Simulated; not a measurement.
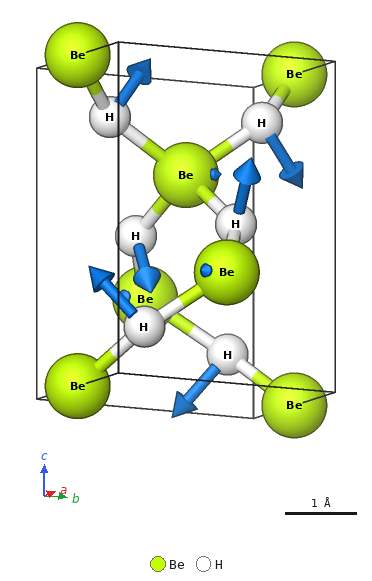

The lowest optical mode of solid BeH$_{2}$ (a generated structure), space group P6₄22 (No. 181), at the zone centre. Displacements are drawn as blue arrows; their common scale and sign are arbitrary. Style: ball-and-stick. Shown: the cell of the calculation, from a free direction.

Method: DFT PBE, scalar-relativistic, plane waves, PAW.

The input:
```yaml
crystal:
  lattice:
    - [4.3794942434, 2.89e-08, 0.0]
    - [-2.1897471467, 3.792753256, 0.0]
    - [0.0, 0.0, 4.7204723744]
  atoms:
    - { symbol: Be, position: [0.0, 0.5, 0.3333333333] }
    - { symbol: Be, position: [0.5, 0.5, 0.6666666667] }
    - { symbol: Be, position: [0.5, 0.0, 0.0] }
    - { symbol: H, position: [0.8075705935, 0.6151411871, 0.5] }
    - { symbol: H, position: [0.1924294065, 0.3848588129, 0.5] }
    - { symbol: H, position: [0.8075705935, 0.1924294065, 0.1666666667] }
    - { symbol: H, position: [0.1924294065, 0.8075705935, 0.1666666667] }
    - { symbol: H, position: [0.3848588129, 0.1924294065, 0.8333333333] }
    - { symbol: H, position: [0.6151411871, 0.8075705935, 0.8333333333] }
basis:
  ecutwfc: 420
kpoints:
  mp_grid: { grid: [6, 6, 6] }
hamiltonian:
  xc: pbe
scf:
  occupations: { method: fixed }
output:
  eigenvalues: true
phonons:
  method: dfpt
  dielectric: true
  rigid_motions: translations
  eigenvectors: true
  qmesh: [2, 2, 2]
  temperatures: { t_max: 1000, t_step: 100 }
  qpath:
    path:
      - [[0.0, 0.0, 0.0], [0.5, 0.0, 0.0], [0.33333333, 0.33333333, 0.0], [0.0, 0.0, 0.0], [0.0, 0.0, 0.5], [0.5, 0.0, 0.5], [0.33333333, 0.33333333, 0.5], [0.0, 0.0, 0.5]]
      - [[0.5, 0.0, 0.5], [0.5, 0.0, 0.0]]
      - [[0.33333333, 0.33333333, 0.5], [0.33333333, 0.33333333, 0.0]]
    npoints: 8
```

Launched with:
```bash
dft run input.yaml --threads 4 --pin off --max-ram 8192MiB --backend cpu --events-out ev --progress --plain --runs-dir out
```

Frequencies are those without the non-analytic (LO–TO) term.

Q: Is the structure stable against all modes at this point?

A: No. This is the B₁ mode at 35.2i meV, the lowest optical level, silent by symmetry (neither infrared- nor Raman-active). Atoms of one kind move against one another, with no net shift of any sublattice; the Be–H bond lengths don't change to first order, so for these it is a bending, tilting or sliding motion; the kinetic energy is shared as H 91 %, Be 9 %. The frequency is imaginary, so the structure is unstable against this distortion. Freezing in the drawn pattern lowers the space group from P6₄22 to P3₁21 (No. 152). In all, 2 levels are unstable: B₁ 284i cm⁻¹, E₁ 165i cm⁻¹.

The PBE phonon run behind this took 63 s of wall time on 4 threads of Arm Neoverse V1, with a peak memory of 0.74 GiB. The host was shared, so the time is rough. The program was a development build.
